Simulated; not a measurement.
```
CELL_PARAMETERS angstrom
4.04878 0.00000 0.00000
-2.02439 3.50635 0.00000
0.00000 0.00000 5.53003
ATOMIC_POSITIONS crystal
Al 0.33333 0.66667 0.25000
Al 0.66667 0.33333 0.75000
P 0.66667 0.33333 0.25000
P 0.33333 0.66667 0.75000
```

Space group P6₃/mmc; started from the h-MgO (five-fold) prototype, which need not be the ambient phase.

All numbers below come from DFT, PBEsol, plane waves, PAW.

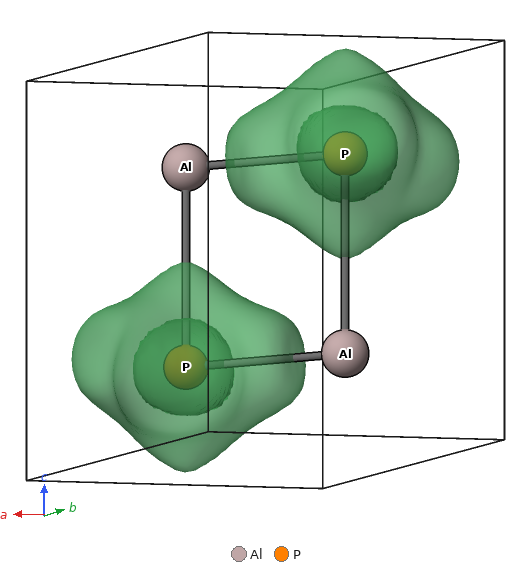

AlP. Isosurface of the ELF at 0.7 (green), seen at an oblique angle. Only the valence region is drawn (cores and ρ < 0.01 e/Å³ removed). Sticks mark near contacts.

In a PAW calculation such maps are meaningful between the atoms, not at the nuclei.

### Where are the electrons localised?

The surface consists of two regions on P in which the atom's valence shell and bonds are merged, counted in one cell of 4 atoms. Regions shared between cells count once.

Values along the shortest contacts:
Al–P (2.34 Å): the ELF peaks at about 0.95 between the atoms.

Timing: the PBEsol single point behind this (4 atoms in its input) took 1.1 s (wall time) on 4 threads of Arm Neoverse N1, with a peak memory of 0.34 GiB. The host was shared, so the time is rough. The program was a development build.
